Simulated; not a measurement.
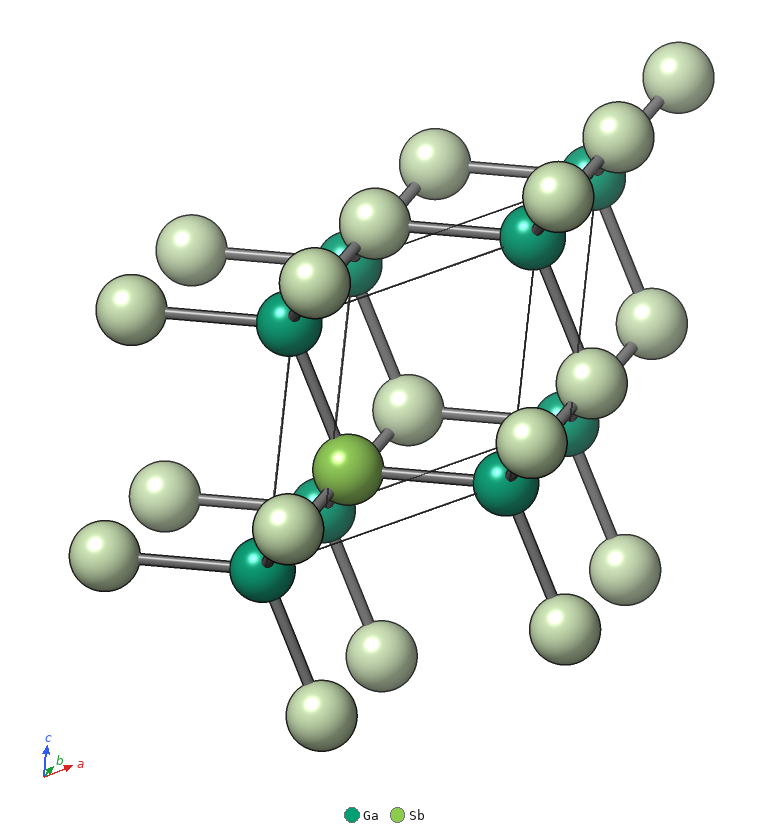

Ball-and-stick drawing of the structure, looking slightly off an axis. Lines trace the edges of the simulation cell. Neighbours across the faces are drawn wherever a bond reaches them, in fainter colours.

```xyz
2
Lattice="-0.1141 2.9445 3.0507 2.9691 -0.1246 3.0613 2.8998 2.8857 -0.0553" Properties=species:S:1:pos:R:3 pbc="T T T"
Ga    2.8435    5.7420    2.9987
Sb    1.4627    1.4056    1.5175
```

The calculation used an electronic-structure code, DFT, PAW plane waves, r2SCAN, with a basis cut at 500 eV, a 5×5×5 sampling of the Brillouin zone, Fermi-Dirac smearing of 0.1 eV, no spin polarisation.

Q: What net charge does each kind of atom have (Bader)?

A: Ga +0.38 e; Sb -0.38 e.

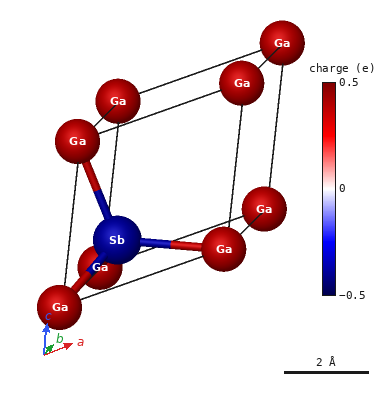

The atoms coloured by those charges.

Provenance: a generated cell, made by substituting some atoms of a known structure, with the atoms shaken; not relaxed. It went into a calculation with the program.

Timing: the run behind this (2 atoms in its input) took 40 s of wall time on 2 threads (processor not recorded). The program was a development build.
